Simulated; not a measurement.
Consider SrPb (slab).

```cif
data_structure
_symmetry_space_group_name_H-M 'P 1'
_symmetry_Int_Tables_number 1
_cell_length_a 4.6986
_cell_length_b 5.1271
_cell_length_c 25.3108
_cell_angle_alpha 90.000
_cell_angle_beta 90.000
_cell_angle_gamma 90.000
_cell_volume 609.74
loop_
_atom_site_label
_atom_site_type_symbol
_atom_site_fract_x
_atom_site_fract_y
_atom_site_fract_z
_atom_site_occupancy
Pb1 Pb 0.25000 0.00000 0.29632 1
Sr1 Sr 0.75000 0.50000 0.32020 1
Sr2 Sr 0.25000 0.00000 0.43451 1
Pb2 Pb 0.75000 0.50000 0.45839 1
Pb3 Pb 0.25000 0.50000 0.54161 1
Sr3 Sr 0.75000 0.00000 0.56549 1
Sr4 Sr 0.25000 0.50000 0.67980 1
Pb4 Pb 0.75000 0.00000 0.70368 1
```

Built by placing these elements on a known structure type.

Level of theory: DFT PBE, scalar-relativistic, plane waves, PAW.

Q: What will maps of the valence pseudo-density and electron localisation function show?

A: Pb–Pb (3.16 Å): ρ at the midpoint is about 0.22 e/Å³; the ELF is about 0.35 at the midpoint.
Sr–Pb (3.50 Å): ρ is about 0.1 e/Å³ halfway, with its minimum of 0.09 e/Å³ about 1.6 Å from Sr; the ELF peaks at about 0.50 in the valence shell of Pb, 1.4 Å from its nucleus, and drops to about 0.05 between the two atoms; no shared electron pair shows on this line.

Q: Does the calculation make it a metal, or give it a gap?

A: It has no gap at the Fermi level at this level of theory.

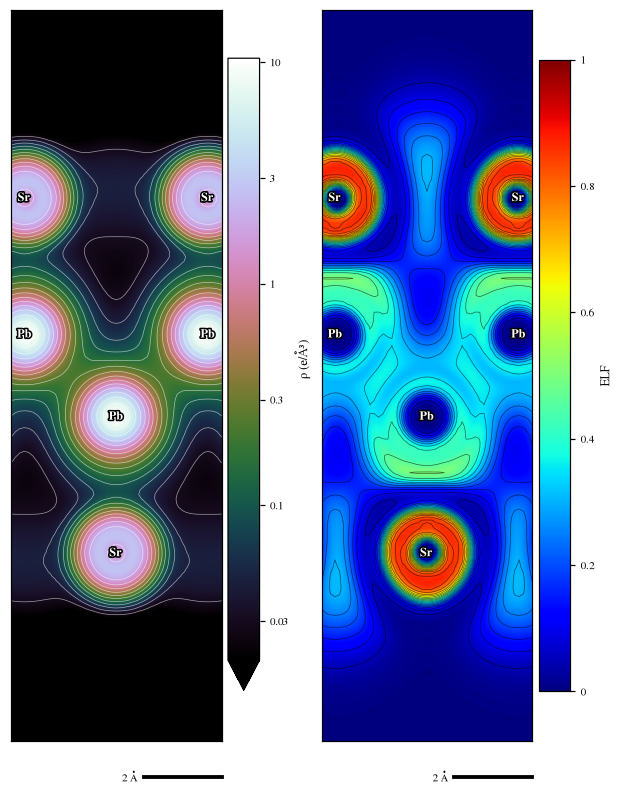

Computed valence pseudo-density and electron localisation function on the (010) plane of the calculation cell, a cut from vacuum to vacuum, in this order. 

The density is the valence pseudo-density of a PAW calculation; it isn't the true density close to the nuclei.

The PBE single point behind this (8 atoms in its input) took 50 s (wall time) on 2 threads of Arm Neoverse V2, with a peak memory of 1 GiB. The command was `dft run input.yaml --threads 2 --pin off --max-ram 5632MiB --backend cpu --events-out ev --progress --plain --runs-dir out`. The host was shared with other jobs. The program was a development build.
